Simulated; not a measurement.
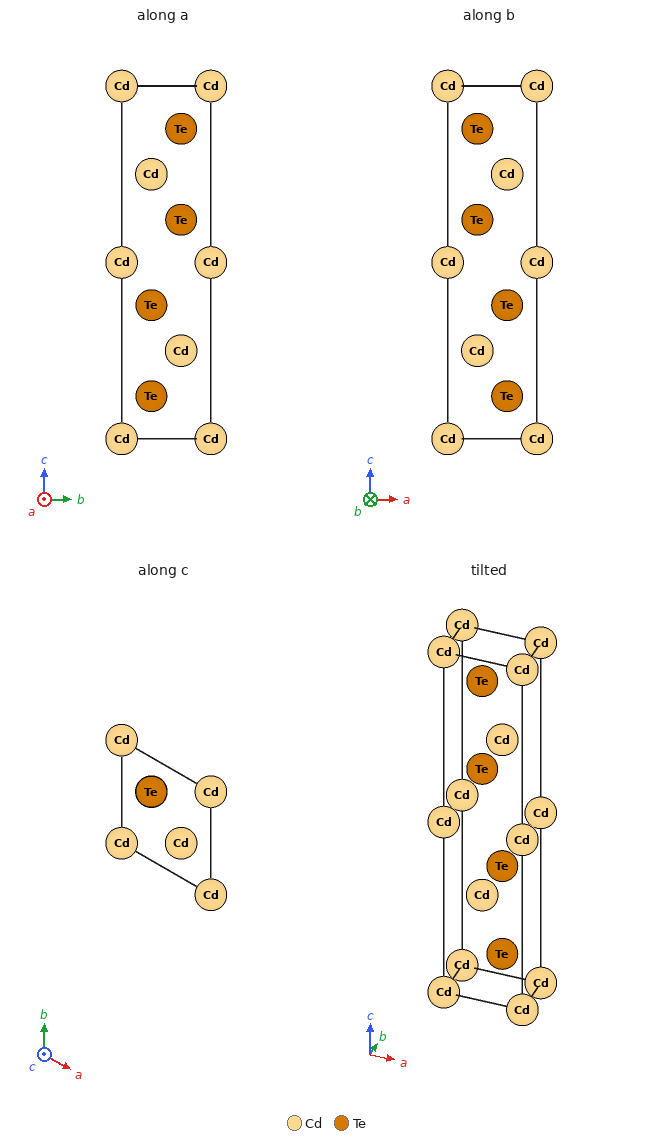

Shown here is a spheres-only view of the crystal, taken along the a axis, along the b axis, along the c axis and slightly off an axis. The wireframe shows the conventional unit cell.

Lattice parameters: a = 4.1974 Å, b = 4.1974 Å, c = 14.3710 Å, α = 90.000°, β = 90.000°, γ = 120.000°.

> Put the structure into a CIF in P1 with every atom of the cell, with free fractional coordinates to two decimals.

```cif
data_structure
_symmetry_space_group_name_H-M 'P 1'
_symmetry_Int_Tables_number 1
_cell_length_a 4.1974
_cell_length_b 4.1974
_cell_length_c 14.3710
_cell_angle_alpha 90.000
_cell_angle_beta 90.000
_cell_angle_gamma 120.000
_cell_volume 219.27
loop_
_atom_site_label
_atom_site_type_symbol
_atom_site_fract_x
_atom_site_fract_y
_atom_site_fract_z
_atom_site_occupancy
Cd1 Cd 0.00 0.00 0.00 1
Te1 Te 0.6667 0.3333 0.12 1
Cd2 Cd 0.3333 0.6667 0.25 1
Te2 Te 0.6667 0.3333 0.38 1
Cd3 Cd 0.00 0.00 0.50 1
Te3 Te 0.3333 0.6667 0.62 1
Cd4 Cd 0.6667 0.3333 0.75 1
Te4 Te 0.3333 0.6667 0.88 1
```

The initial geometry was a structure type filled with these elements by a generator (whether the compound takes this form wasn't checked). Earlier steps of the study may have refined or changed the cell and positions. It went into a calculation with the program.

The PBEsol single point behind this (8 atoms in its input) took 2 min of wall time on one thread of Intel Xeon Platinum 8488C (Sapphire Rapids), with a peak memory of 2.2 GiB. Launch command: `dft run input.yaml --threads 1 --pin off --max-ram 2560MiB --backend cpu --events-out ev --progress --plain --runs-dir out`. The host was shared, and the program was a development build.
